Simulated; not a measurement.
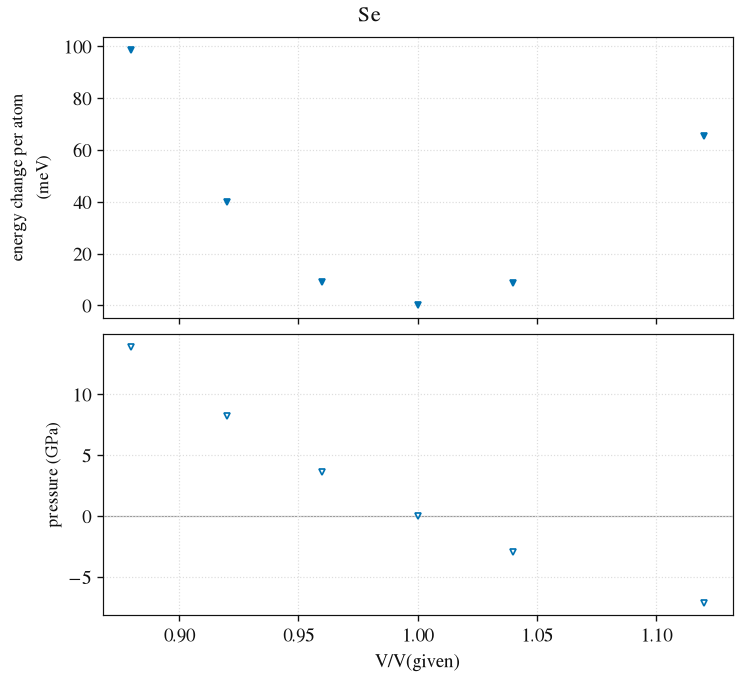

Plotted: energy change per atom and pressure against V/V(given) for Se, space group Pm-3m (No. 221).

Cell as given: a = 2.786 Å, b = 2.786 Å, c = 2.786 Å, α = 90.00°, β = 90.00°, γ = 90.00°; 1 atom.

Computed with an electronic-structure code: plane-wave DFT, scalar-relativistic PAW made under PBE with cores redone for the functional, no dispersion; the given relaxed cell is scaled uniformly, energy at zero smearing counts from the unscaled cell, pressure at the given Fermi-Dirac smearing is positive in compression. Level: PBEsol, no spin polarisation.

- wave cutoff: 420 eV
- smearing width: 0.1 eV
- k mesh: 13×13×13

V(given) is 21.63 Å³/atom.

The point at V/V(given) 1.08 is left out of the plot. What does the calculation give there?

| V/V(given) | energy change per atom (meV) | pressure (GPa) |
| --- | --- | --- |
| 1.08 | 31.34 | −5.25 |

Run times: 7 timed runs behind this (PBEsol equation of state) took 0.54 to 0.71 s of wall time each (median 0.58 s), on 2 threads of AMD EPYC 7R13 (Zen 3). The hosts were shared with other jobs. The program was a development build.
